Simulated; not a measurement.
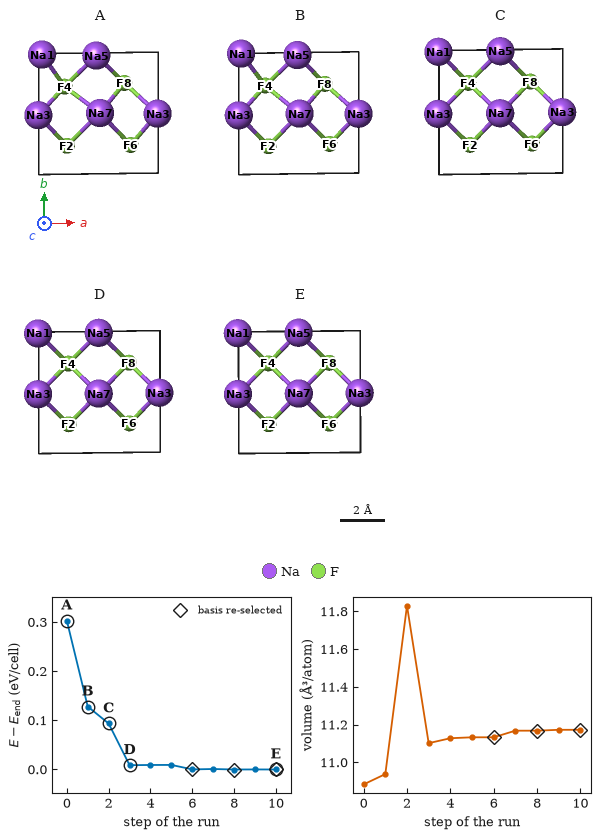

Frames of a relaxation of a crystal of NaF (built on the CsCl type), marked on the history of the run. Style: ball-and-stick. Shown: the cell of the calculation, along the c axis.

Case: shaken.

Theory: DFT, PBEsol, plane waves, PAW. Settings: plane-wave cutoff 420 eV; k-point mesh 4 × 4 × 6; occupations fermi dirac; smearing width 0.05 eV; no spin polarisation; cell and atoms relaxed; force threshold 0.01 eV/Å; at most 120 steps.

> What happens along the run?

The energy falls by 0.303 eV per cell of the calculation in 7 accepted moves (10 points after the start). Largest force component: 0.98 eV/Å at the start, under 0.0001 eV/Å at the end. Pressure: 2.95 GPa at the start and 0.00 GPa at the end. The SCF was repeated 3 times at an unchanged geometry on a basis and grid sized afresh for the cell, which shifted the energy by 9.1 meV per cell of the calculation at most. The atom that moves furthest relative to the cell is Na1 (0.20 Å roughly along [−3 0 2]). Largest moves by element: Na 0.20 Å, F 0.18 Å. Cell: a 5.523 → 5.633 Å (+2.0 %), b 5.598 → 5.633 Å (+0.6 %), c unchanged at 2.817 Å, α 90.4° → 90.2°, β 90.3° → 90.1°, γ 89.2° → 89.7°. Volume +2.7 %. Near-neighbour distances that change, for instance: Na1–Na5 2.513 → 2.817 Å, Na1–F2 2.219 → 2.450 Å, Na7–F8 2.210 → 2.438 Å, Na1–Na5 (another image) 3.013 → 2.817 Å. The space group (tolerance 0.01 Å) goes from P1 (No. 1) to R-3m (No. 166). Cost: 2.6 min on 2 threads of Intel(R) Xeon(R) Processor @ 2.50GHz (Skylake/Cascade Lake) (shared host), peak memory 0.43 GiB. Energy changes below include the shifts from bases selected anew. From step 0 to 1: F6 moves most (0.08 Å), volume +0.5 %, energy −0.175 eV per cell of the calculation. From step 1 to 2: Na1 moves most (0.15 Å), volume +8.2 %, energy −34.5 meV per cell of the calculation. From step 2 to 3: F8 moves most (0.04 Å), volume −6.2 %, energy −84.9 meV per cell of the calculation. From step 3 to 10: F8 moves most (0.02 Å), volume +0.6 %, energy −8.8 meV per cell of the calculation.

```json
{"step": "0", "E − E(0), meV/atom": "0.00", "largest force component, eV/Å": "0.9756", "pressure, GPa": "2.95", "volume, Å³/atom": "10.884", "note": ""}
{"step": "1", "E − E(0), meV/atom": "-21.88", "largest force component, eV/Å": "0.6324", "pressure, GPa": "2.13", "volume, Å³/atom": "10.938", "note": ""}
{"step": "2", "E − E(0), meV/atom": "-26.19", "largest force component, eV/Å": "0.0122", "pressure, GPa": "-3.51", "volume, Å³/atom": "11.830", "note": ""}
{"step": "3", "E − E(0), meV/atom": "-36.80", "largest force component, eV/Å": "0.0111", "pressure, GPa": "0.19", "volume, Å³/atom": "11.102", "note": ""}
{"step": "4", "E − E(0), meV/atom": "-36.75", "largest force component, eV/Å": "0.0008", "pressure, GPa": "0.03", "volume, Å³/atom": "11.128", "note": ""}
{"step": "5", "E − E(0), meV/atom": "-36.74", "largest force component, eV/Å": "0.0004", "pressure, GPa": "0.00", "volume, Å³/atom": "11.133", "note": ""}
{"step": "6", "E − E(0), meV/atom": "-37.88", "largest force component, eV/Å": "0.0004", "pressure, GPa": "0.20", "volume, Å³/atom": "11.133", "note": "same geometry, new basis"}
{"step": "7", "E − E(0), meV/atom": "-37.78", "largest force component, eV/Å": "0.0005", "pressure, GPa": "0.02", "volume, Å³/atom": "11.168", "note": ""}
{"step": "8", "E − E(0), meV/atom": "-37.90", "largest force component, eV/Å": "0.0005", "pressure, GPa": "0.03", "volume, Å³/atom": "11.168", "note": "same geometry, new basis"}
{"step": "9", "E − E(0), meV/atom": "-37.89", "largest force component, eV/Å": "0.0001", "pressure, GPa": "0.00", "volume, Å³/atom": "11.173", "note": ""}
{"step": "10", "E − E(0), meV/atom": "-37.90", "largest force component, eV/Å": "0.0001", "pressure, GPa": "0.00", "volume, Å³/atom": "11.173", "note": "same geometry, new basis"}
```
